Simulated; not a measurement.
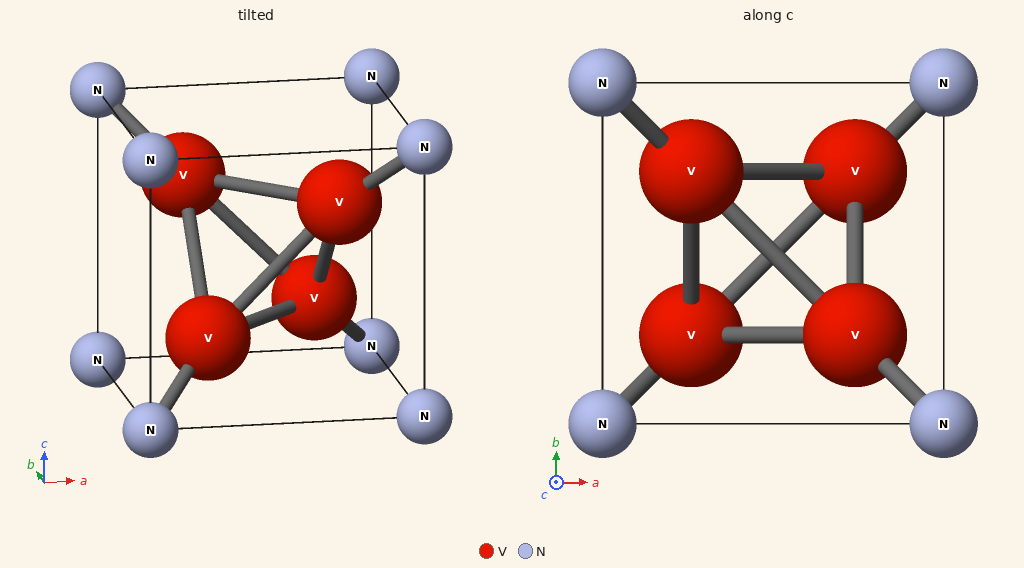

Crystal structure, ball-and-stick style, seen slightly off an axis and along the c axis. The outline marks the conventional unit cell. Cell: a = 4.04 Å, b = 4.04 Å, c = 4.04 Å, α = 90.00°, β = 90.00°, γ = 90.00°.

Provenance: a structure type filled with these elements by a generator (whether the compound takes this form wasn't checked). Earlier steps of the study, as a rule a relaxation of our own, may have changed the cell and positions, so they can lie some per cent off the listed ones. It was run through an electronic-structure code as a DFT input.

**Explain the picture.**

The material is V$_{4}$N. The atoms follow space group P-43m (No. 215); the Bravais lattice is primitive cubic. It has 5 atoms to the cell (4 V, 1 N). The numbers of neighbours within bonding distance are V 4 and N 4. Some metal-metal contacts may not be counted.

Results below were computed with DFT PBE, scalar-relativistic, plane waves, PAW; the settings were E_cut = 420 eV, 10×10×10 k-mesh, Gaussian smearing of 0.1 eV, no spin polarisation.

**Is the electronic structure metallic or gapped?**

No gap: in this calculation bands cross the Fermi level.

**State the Bader charges by element.**

V +0.38 e; N -1.50 e.

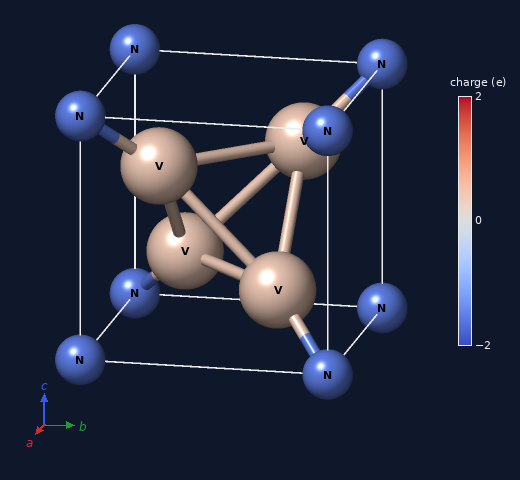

The atoms coloured by those charges. The run's cell of 5 atoms is drawn.

**Has the structure come to rest?**

Yes. All forces vanish to within 0.01 eV/Å. The pressure is 0.0 GPa, close to zero.

Cost: the PBE single point behind this (5 atoms in its input) took 4.2 min (wall time) on one thread of Intel Xeon at 2.5 GHz (Skylake/Cascade Lake), with a peak memory of 0.47 GiB. The command was `dft run input.yaml --threads 1 --pin off --max-ram 2560MiB --backend cpu --events-out ev --progress --plain --runs-dir out`. The host was shared, and the program was a development build.
